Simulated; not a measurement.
System: SrCl2, space group R3m (No. 160), 3 atoms in the primitive cell, relaxed with r2SCAN+rVV10; a = 4.171 Å, c = 18.405 Å (hexagonal axes). Starting point: PBE, built-in PAW set, no spin polarisation, no spin-orbit coupling, 4×4×4 k mesh, 420 eV cutoff, fixed occupations. Many-body step: G0W0 with empty bands 275, screening cutoff 120 eV and frequency treatment contour deformation.

In PBE the smallest gap over these k points is 4.34 eV, with direct gaps of 4.34 eV at Γ, 4.95 eV at L and 5.15 eV at F.

Question: What does G0W0 give?

Answer: Over the k points that were corrected, the smallest gap goes from 4.34 eV in PBE (direct at Γ) to 6.48 eV in G0W0 (direct at Γ), a change of +2.14 eV (+49 %). Counted from the valence top, the lowest empty level moves by +2.14 eV at Γ, +2.48 eV at L and +2.49 eV at F; over the 13 points that were corrected the shifts run from +2.14 to +2.52 eV: a spread of 0.38 eV on a mean of 2.42 eV, so one scissor shift describes this level only roughly. Only two empty levels a point were corrected, so a higher one could drop under them. The top filled level also moves against the valence top, by −0.09 eV at (0.25, −0.50, −0.50). The quasiparticle weight (renormalisation factor) lies between 0.79 and 0.85 for the top filled and first empty levels.

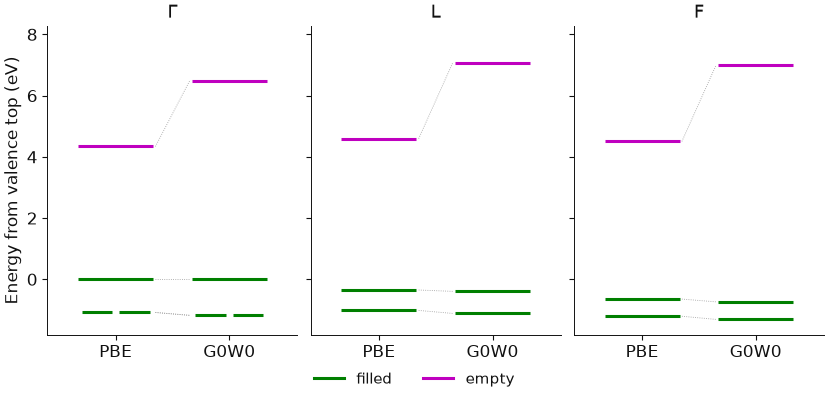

Levels at Γ, L and F in PBE and in G0W0, each set counted from its own valence top. Degenerate partners of corrected states are drawn at the same energy. In reduced coordinates of the cell that was run, L is (0.5, 0, 0) and F is (0.5, 0.5, 0).

| k point | PBE direct gap (eV) | G0W0 direct gap (eV) |
| --- | --- | --- |
| Γ | 4.34 | 6.48 |
| L | 4.95 | 7.47 |
| F | 5.15 | 7.73 |

The k mesh is coarse (spacing up to 0.44 Å⁻¹), so the values aren't converged. The cell was built by a generator and needn't be a form met in nature. Bands, cutoffs and mesh are finite, so these values aren't at the basis limit.

Time and hardware: the run behind this (3 atoms in its input) took 4.6 min of wall time on 2 threads of Arm Neoverse V1, with a peak memory of 0.81 GiB. The command was `dft run input.yaml --threads 2 --pin off --max-ram 2211MiB --backend cpu --events-out ev --progress --plain --runs-dir out`. The host was shared, so the time is rough. The program was a development build.
